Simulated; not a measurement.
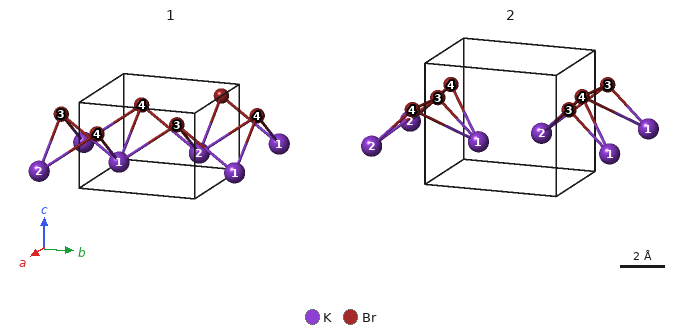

Two geometries of crystalline KBr (built on the random type) (coarse preliminary run), drawn at one scale. One is the start of a relaxation, the other its converged end. The picture is a ball-and-stick view of the cell of the calculation, seen slightly off an axis.

Level of theory: DFT PBE, scalar-relativistic, plane waves, PAW. Settings: plane-wave cutoff 420 eV; k-point mesh 4 × 4 × 4; occupations gaussian; smearing width 0.1 eV; no spin polarisation; cell and atoms relaxed; force threshold 0.04 eV/Å; at most 70 steps.

Which one is relaxed?

Structure 1 is the relaxed one. Case: random cell with space group Pma2 (No. 28). After 14 accepted moves (15 points after the start) the energy has fallen by 1581 meV per atom. The largest force component goes from 0.84 to 0.013 eV/Å. Pressure: 6.94 GPa at the start and −0.03 GPa at the end. At 1 point the geometry stayed and the basis and grid were re-selected for the new cell (energy shift of 0.1 meV per atom at most each time). The largest moves relative to the cell, 1.59 Å, are those of Br3 and Br4. Br4 goes along [0 3 1]. By element the largest moves are Br 1.59 Å, K 0.58 Å. Cell: a 5.008 → 5.772 Å (+15.3 %), b 6.428 → 5.661 Å (−11.9 %), c 5.724 → 4.047 Å (−29.3 %). Volume −28.2 %. Some distances before and after: K1–Br3 5.852 → 3.481 Å, K1–Br4 5.108 → 3.529 Å, Br3–Br4 2.522 → 4.052 Å, K1–Br3 (another image) 4.829 → 3.473 Å. New near contacts form: K1–Br3 (4.30 → 3.49 Å), K1–Br3 (4.83 → 3.47 Å), K1–Br3 (5.85 → 3.48 Å), K1–Br4 (5.11 → 3.53 Å). Bond angles that change, for instance: Br4–K1–Br4 80.0° → 110.1°, K2–Br3–K2 80.0° → 110.1°, K1–Br3–K2 95.0° → 70.4°. The space group, which depends on the tolerance, stays Pma2 (No. 28).

Timing: the PBE cell relaxation behind this (4 atoms in its input) took 2.7 min (wall time) on one thread of Arm Neoverse V1, with a peak memory of 0.39 GiB. The command was `dft run input.yaml --threads 1 --pin off --max-ram 2560MiB --backend cpu --events-out ev --progress --plain --runs-dir out`. The host was shared with other jobs. The program was a development build.
